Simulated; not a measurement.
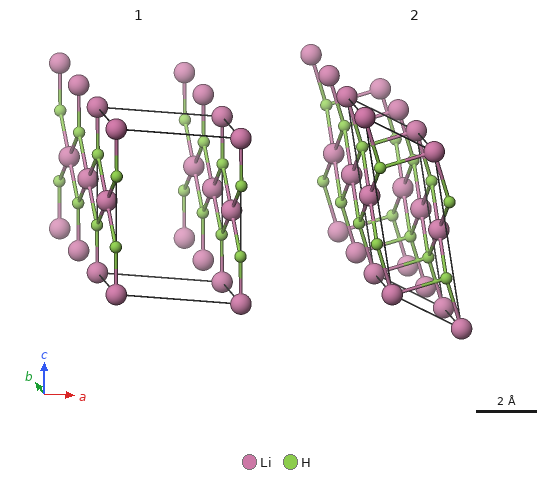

Two geometries of crystalline LiH (a generated structure, set up in P2/m), drawn at one scale. One is the start of a relaxation, the other its converged end. The picture is a ball-and-stick view of the cell of the calculation, repeated 1 × 3 × 1 with one cell outlined, seen slightly off an axis.

Theory: DFT PBE, scalar-relativistic, plane waves, PAW. Set-up: plane-wave cutoff 420 eV; k-point mesh 6 × 10 × 6; occupations gaussian; smearing width 0.02 eV; no spin polarisation; cell and atoms relaxed; force threshold 0.01 eV/Å; at most 80 steps.

Which geometry has the lower energy?

Structure 2 is the relaxed one. Over 19 accepted moves (23 points after the start) the energy falls by 0.476 eV per cell of the calculation. The largest force component goes from 0.014 to 0.0002 eV/Å. The pressure goes from 0.02 to 0.00 GPa. The line search rejected the trial steps at points 15, 17 of the run, counted from 0. The SCF was repeated twice at an unchanged geometry on a basis and grid sized afresh for the cell, which shifted the energy by 0.5 meV per cell of the calculation at most. The largest moves relative to the cell, 0.25 Å, are those of H atoms. Li stays in place. Cell: a 4.367 → 2.752 Å (−37.0 %), b 2.945 → 2.808 Å (−4.6 %), c 5.807 → 6.336 Å (+9.1 %), β 97.7° → 127.7°. Volume −47.7 %. Near-neighbour distances that change, for instance: H–Li 4.445 → 1.931 Å, H–Li 1.667 → 1.875 Å, H–Li 1.923 → 1.937 Å. New near contacts form: H–Li (4.44 → 1.93 Å). Bond angles that change, for instance: Li–H–Li 100.0° → 92.9°, H–Li–H 100.0° → 92.9°, H–Li–H 80.0° → 87.1°. The space group stays P2/m (No. 10). The run took 96 s on 1 thread of Arm Neoverse V2, on a shared host, peak memory 0.37 GiB.
